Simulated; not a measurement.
A series of calculations on Ti9Ni

### Relaxation

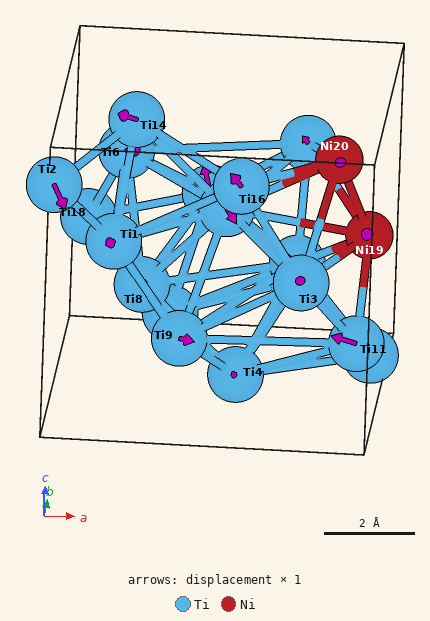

This is a relaxation of an amorphous cell of composition Ti₉Ni (coarse preliminary run). The starting structure is drawn; purple arrows show the displacements (the part carried along by the change of the cell is left out), at their true length.

Style: ball-and-stick. Shown: the cell of the calculation, from a free direction.

Case: the quenched liquid.

The calculation used DFT PBE, scalar-relativistic, plane waves, PAW. Settings: plane-wave cutoff 420 eV; k-point mesh 2 × 2 × 2; occupations gaussian; smearing width 0.1 eV; mesh shifted by (0.5, 0.5, 0.5); no spin polarisation; cell and atoms relaxed; force threshold 0.04 eV/Å; at most 70 steps.

Atoms of which element are displaced furthest, and by how much?

Titanium: up to 0.84 Å, against 0.59 Å for nickel.

Describe the change and its energy.

The atom that moves furthest relative to the cell is a Ti atom (0.84 Å along [2 1 −2]). By element the largest moves are Ti 0.84 Å, Ni 0.59 Å. The drawn cell changes as follows: a 7.337 → 6.762 Å (−7.8 %), b 6.939 → 7.294 Å (+5.1 %), c 7.060 → 6.786 Å (−3.9 %), α 89.5° → 92.5°, β 88.1° → 90.0°, γ 92.6° → 91.7°; the volume changes by −6.8 %. Near-neighbour distances that change, for instance: Ti–Ti 4.914 → 3.444 Å, Ti–Ti 4.066 → 2.747 Å, Ti–Ti 2.935 → 4.166 Å, Ti–Ti 4.137 → 2.955 Å. New near contacts form: Ti–Ti (4.19 → 3.04 Å). Near contacts open: Ti–Ti (2.93 → 4.17 Å). The energy falls by 117 meV per atom in 14 accepted moves (15 points after the start). Largest force component left free by the constraints: 1 eV/Å at the start, 0.036 eV/Å at the end. Pressure: −4.89 GPa at the start and 0.07 GPa at the end. The SCF was repeated once at an unchanged geometry on a basis and grid sized afresh for the cell, which shifted the energy by 0.2 meV per atom at most. The run took 5.7 min on 2 threads of Arm Neoverse V2, on a shared host, peak memory 0.9 GiB.

Limits of the set-up: the k-point mesh may be coarse for a cell with partly filled bands; the periodic images lie only 6.9 Å apart, so the values are limited by the cell's size.

### Dynamics

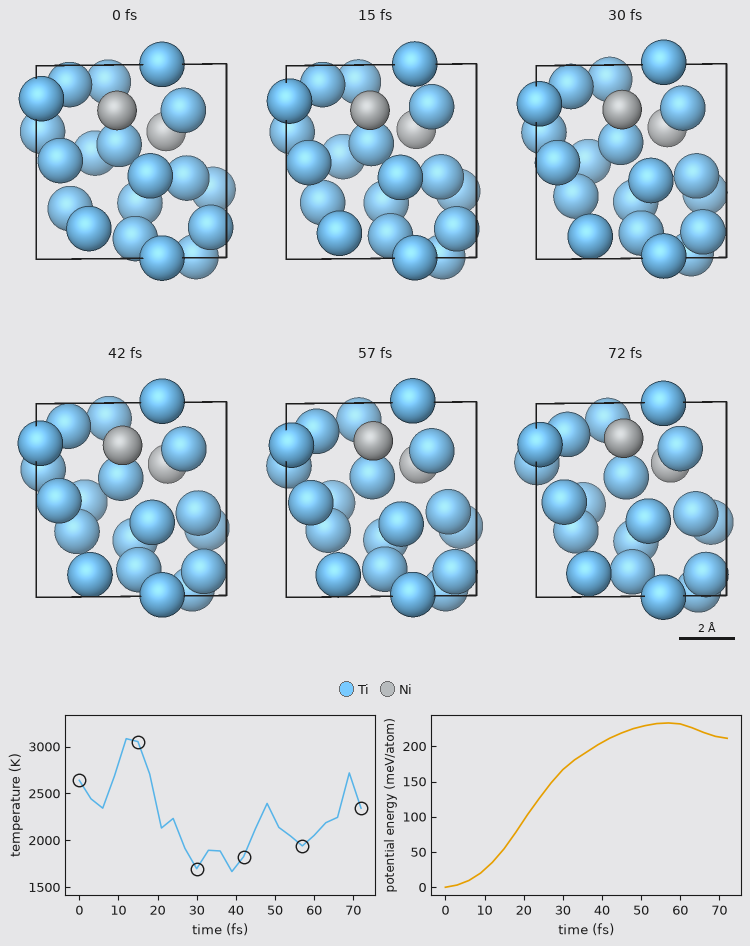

A Born-Oppenheimer molecular dynamics run of an amorphous cell of composition Ti$_{9}$Ni (20 atoms in the cell), 72 fs long. Frames and the history of the run. The picture is a spheres-only view of the simulation cell, seen along the a axis.

Computed with DFT PBE, scalar-relativistic, plane waves, PAW. Run with plane-wave cutoff 320 eV; k-point mesh 1 × 1 × 1; Fermi-Dirac smearing 0.24 eV; volume 1.05 times that of the reference cell; set temperature 2780 K; time step 3 fs.

Question: What do the frames and curves show?

Answer: Root-mean-square distances from the starting positions over the second half, with the common drift of all atoms taken out: Ti 0.36 Å, Ni 0.33 Å. The run lasts only 72 fs, too short to tell vibration from diffusion. Over the second half the temperature averages 2121 K (spread ±262 K). The potential energy in the second half lies on average 219 meV per atom above the first frame. The mean pressure there is 0.9 GPa.

Limits of the set-up: the k-point mesh may be coarse for a cell with partly filled bands; the cutoff lies below the recommended one; the periodic images lie only 6.9 Å apart, so the values are limited by the cell's size.

### Dynamics

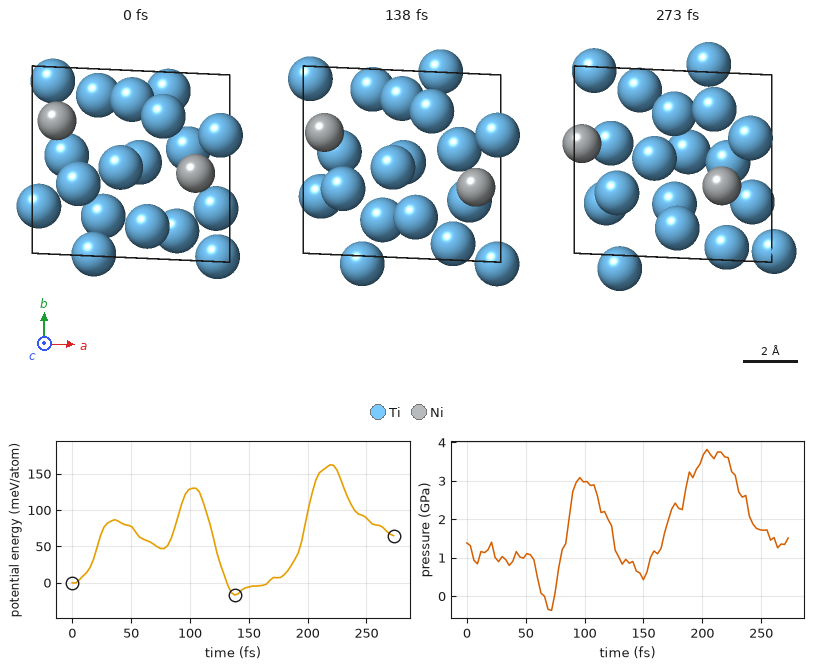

A Born-Oppenheimer molecular dynamics run of an amorphous cell of composition Ti$_{9}$Ni (20 atoms in the cell), 273 fs long. Frames and the history of the run. The picture is a spheres-only view of the simulation cell, seen along the c axis.

These are results of DFT PBE, scalar-relativistic, plane waves, PAW, not measurements. Settings: plane-wave cutoff 420 eV; k-point mesh 1 × 1 × 1; Fermi-Dirac smearing 0.24 eV; volume 1.05 times that of the reference cell; set temperature 2780 K; time step 3 fs.

Describe the run.

Answer. Over the second half the temperature averages 2678 K (spread ±364 K). The potential energy still changes at the end, so equilibrium isn't shown. The potential energy in the second half lies on average 65.5 meV per atom above the first frame. The mean pressure there is 2.2 GPa. Root-mean-square distances from the starting positions over the second half, with the common drift of all atoms taken out: Ni 0.82 Å, Ti 0.66 Å. Against the typical shortest distance between atoms in the first frame, about 2.5 Å these are large excursions, but over 273 fs one can't yet tell strong vibration from the start of diffusion.

Limits of the set-up: the k-point mesh may be coarse for a cell with partly filled bands; the periodic images lie only 6.9 Å apart, so the values are limited by the cell's size.

The run took 4.8 min on 2 threads of Arm Neoverse V2 (shared host), peak memory 0.64 GiB.
